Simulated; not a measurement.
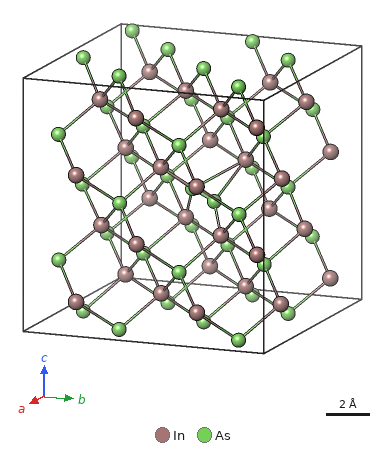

Starting structure of a defect cell of composition In32As33 (cell charge −1). A ball-and-stick model of the cell of the calculation (origin shifted), seen slightly off an axis.

Method: DFT, PBEsol, PAW, plane waves.

Set-up: plane-wave cutoff 420 eV; k-point mesh 1 × 1 × 1; mesh shifted by (0.25, 0.25, 0.25); no spin polarisation; atoms relaxed in a fixed cell; force threshold 0.03 eV/Å; at most 80 steps.

```xyz
65
Lattice="12.1747 0.0000 0.0000 0.0000 12.1747 0.0000 0.0000 0.0000 12.1747" Properties=species:S:1:pos:R:3 pbc="T T T"
In   12.1631   12.1632    0.0388
In    0.0013    0.0064    6.1107
In   12.1688    6.0564   12.1451
In    0.0024    6.0874    6.0856
In    6.1046    0.0322   12.1672
In    6.0975   12.1215    6.0514
In    6.0883    6.1020   12.1706
In    6.0736    6.0928    6.0878
In    3.0014    3.0192   12.1373
In    3.0512    3.0407    6.0822
In    3.0723    9.1398    0.0088
In    3.0609    9.0962    6.1096
In    9.1594    3.0131   12.1336
In    9.1160    3.0690    6.0919
In    9.1424    9.1387    0.0243
In    9.1282    9.1130    6.1238
In    3.0451   12.1679    3.0253
In    3.0110    0.0014    9.0914
In    3.0529    6.0851    3.0827
In    3.0306    6.0890    9.1386
In    9.1400   12.1485    3.0901
In    9.1032    0.0169    9.1159
In    9.1376    6.1016    3.0794
In    9.1391    6.0841    9.1438
In    0.0187    3.0374    3.0517
In    0.0167    3.0384    9.1443
In    0.0104    9.1478    3.0668
In    0.0258    9.1336    9.1261
In    6.0700    3.0497    3.0646
In    6.0831    3.0635    9.1587
In    6.0953    9.1289    3.0362
In    6.0968    9.1415    9.1176
As    1.5454    1.5452    1.4973
As    1.5318    1.5120    7.6107
As    1.5325    7.6229    1.5056
As    1.5220    7.6075    7.6081
As    7.6201    1.5425    1.5074
As    7.6466    1.5104    7.6064
As    7.6393    7.6389    1.5205
As    6.6714    6.6784    7.6272
As    4.5766    4.5881    1.5162
As    4.5747    4.5613    7.6175
As    4.5310   10.6448    1.5184
As    4.5702   10.6522    7.6055
As   10.6344    4.5810    1.5311
As   10.6271    4.6069    7.5983
As   10.6551   10.6295    1.5473
As   10.6682   10.6612    7.5924
As    4.5964    1.5211    4.6070
As    4.5656    1.5095   10.6636
As    4.5795    7.6136    4.5690
As    4.5696    7.6008   10.6803
As   10.6312    1.5337    4.6034
As   10.6661    1.5287   10.6481
As   10.6293    7.6118    4.5381
As   10.6734    7.6272   10.6521
As    1.5231    4.5578    4.5800
As    1.5478    4.5481   10.6531
As    1.5064   10.6324    4.5681
As    1.5378   10.6730   10.6853
As    7.6098    4.5834    4.5489
As    7.6114    4.5670   10.6629
As    7.6080   10.6875    4.5392
As    7.6462   10.6610   10.6880
As    8.5132    8.5283    7.5726
```

Question: What does the optimiser find from here?

Answer: The energy falls by 19.880 eV per cell of the calculation in 8 geometry steps. The largest force component goes from 40 to 0.025 eV/Å. As40 moves most: 0.70 Å along +c. By element the largest moves are As 0.70 Å, In 0.29 Å. The lattice vectors keep their values. Some distances before and after: In16–As65 1.679 → 2.522 Å, In8–As40 1.752 → 2.559 Å, As40–As42 2.980 → 3.283 Å, In24–As40 2.957 → 2.691 Å. Among the angles between lasting bonds that change: In24–As40–In32 94.1° → 112.1°, In24–As65–In32 93.8° → 109.4°, In8–As40–In24 131.9° → 117.4°. Cost: 8.5 s on 1 × NVIDIA GB200 with 8 threads of Arm Neoverse-V2, peak memory 2.2 GiB.

History of the run:

```csv
step,"E − E(0), meV/atom","largest force component, eV/Å"
0,0.00,39.6810
1,-242.04,9.3786
2,-292.48,3.2044
3,-303.72,1.1163
4,-305.16,0.6153
5,-305.51,0.2731
6,-305.54,0.3288
7,-305.84,0.0336
8,-305.85,0.0254
```

After the run, drawn alike:

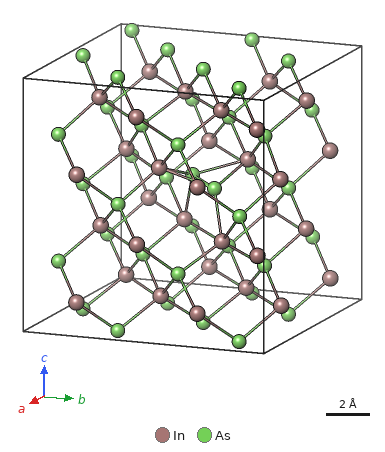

Limits of the set-up: the cell is charged, on a uniform background, and energies carry no finite-size correction.
